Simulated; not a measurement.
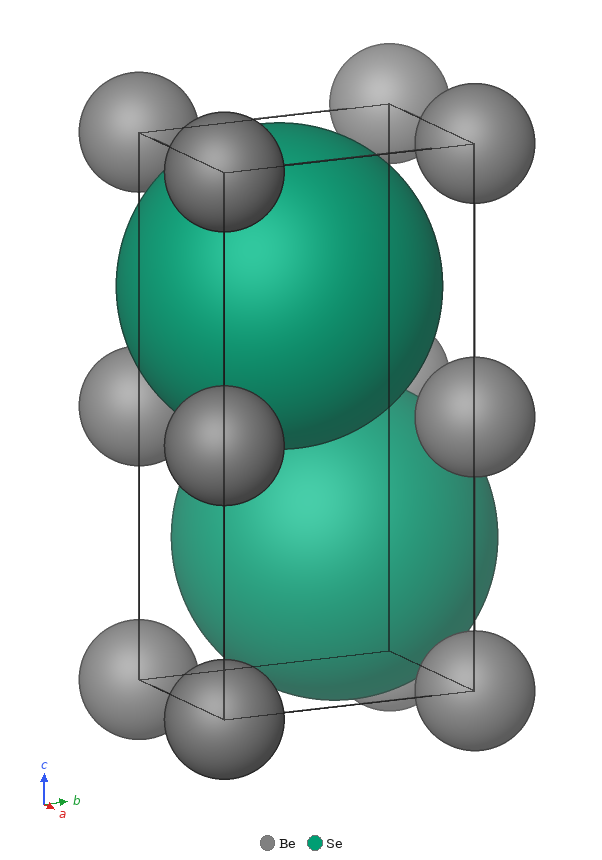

Space-filling drawing of the structure, looking slightly off an axis. The frame is the conventional unit cell; atoms at its boundary are shown with their periodic copies.

BeSe, nickel arsenide (NiAs) type, space group P6_3/mmc (No. 194), a = 3.515 Å, b = 3.515 Å, c = 5.550 Å, α = 90.00°, β = 90.00°, γ = 120.00°. The model was built from a structure type filled with these elements by a generator (whether the compound takes this form wasn't checked). Earlier steps of the study, as a rule a relaxation of our own, may have changed the cell and positions, so they can lie some per cent off the listed ones. A calculation with the program used it as input.

This one geometry was computed with an electronic-structure code (DFT, plane waves, PAW) at six levels of theory: r2SCANh, HSE06, LDA, PBE0, dielectric-dependent PBE0 (fraction 1/eps_inf of PBE) and LC-wPBE. It was relaxed beforehand with r2SCAN.

Which level gives the highest pressure at this volume, and what does that say about its equilibrium volume?

Answer. Highest: r2SCANh (-0.5 GPa) and dielectric-dependent PBE0 (fraction 1/eps_inf of PBE) (-0.3 GPa), which points to the largest equilibrium volume. Lowest, with the smallest volume: LDA (-4.6 GPa). Levels within 0.5 GPa of each other can't be told apart.

How does the band gap change with the level of theory?

Answer. LDA: a gap of 0.53 eV, indirect; dielectric-dependent PBE0 (fraction 1/eps_inf of PBE): a gap of 0.88 eV, indirect; HSE06: a gap of 1.07 eV, indirect; r2SCANh: a gap of 1.23 eV, indirect; PBE0: a gap of 1.75 eV, indirect; LC-wPBE: a gap of 5.49 eV, indirect.

Collect the results in a table.

Answer.
| level | cutoff (eV) | k-mesh of the run's cell | gap (eV) | pressure (GPa) |
| --- | --- | --- | --- | --- |
| r2SCANh | 500 | 6×6×4 | 1.23 | -0.5 |
| HSE06 | 420 | 6×6×4 | 1.07 | -1.5 |
| LDA | 420 | 12×12×6 | 0.53 | -4.6 |
| PBE0 | 420 | 6×6×4 | 1.75 | -1.4 |
| dielectric-dependent PBE0 (fraction 1/eps_inf of PBE) | 420 | 6×6×4 | 0.88 | -0.3 |
| LC-wPBE | 420 | 6×6×4 | 5.49 | -3.4 |

Gaps are taken on the k-mesh or band path of each run.

Cost: 6 timed runs behind this (inputs of 4 atoms) took 3.9 s to 2.1 min of wall time each (median 74 s), on 2 threads of Arm Neoverse V1. Of these: LDA single point, 3.9 s; LC-wPBE single point, 38 s; HSE06 single point, 74 s; PBE0 single point, 75 s; r2SCANh single point, 1.7 min. Launch command: `dft run input.yaml --threads 2 --pin off --max-ram 2211MiB --backend cpu --events-out ev --progress --plain --runs-dir out`. The times give a sense of scale, and aren't a controlled comparison. The hosts were shared, so the times are rough. The program was a development build.
